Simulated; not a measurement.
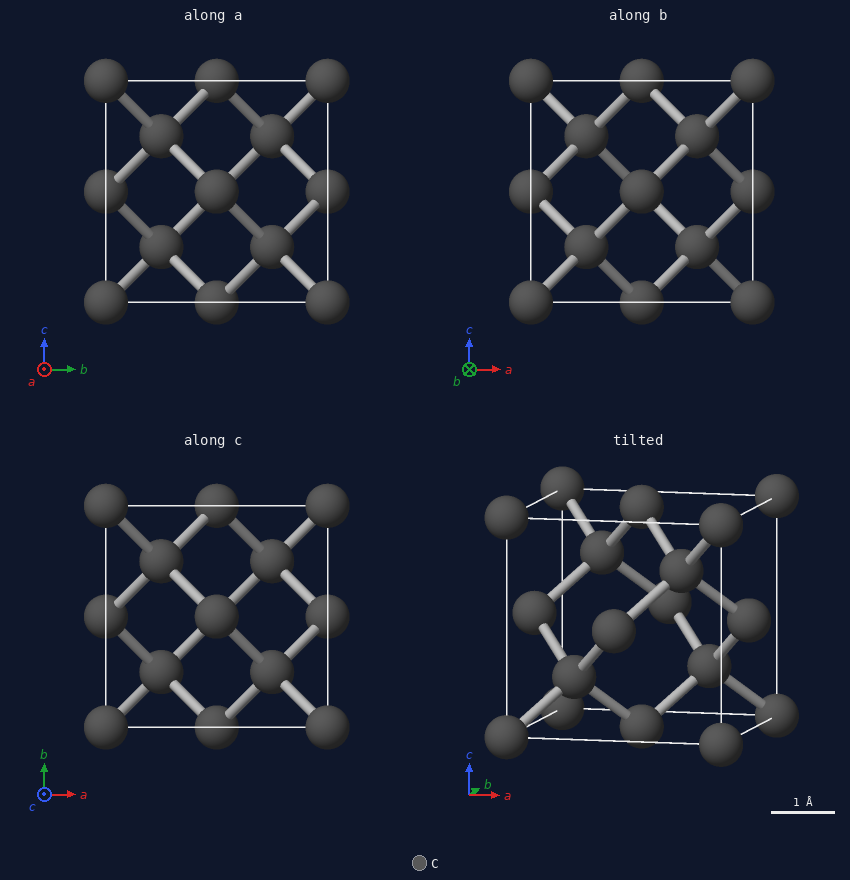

Ball-and-stick representation of a periodic structure, projected along the a axis, along the b axis, along the c axis and slightly off an axis. Lines trace the edges of the conventional unit cell.

Lattice parameters: a = 3.560 Å, b = 3.560 Å, c = 3.560 Å, α = 90.00°, β = 90.00°, γ = 90.00°. Put a along x and b in the xy plane.

### Give the structure in the form of a POSCAR file.

```
C
1.0
     3.560    0.000    0.000
     0.000    3.560    0.000
     0.000    0.000    3.560
C
8
Direct
  0.0000 0.0000 0.0000
  0.2500 0.7500 0.7500
  0.0000 0.5000 0.5000
  0.2500 0.2500 0.2500
  0.5000 0.0000 0.5000
  0.7500 0.7500 0.2500
  0.5000 0.5000 0.0000
  0.7500 0.2500 0.7500
```

The starting point was a structure type filled with this element by a generator (whether the element takes this form wasn't checked). Earlier steps of the study may have refined or changed the cell and positions. It was run through an electronic-structure code as a DFT input.
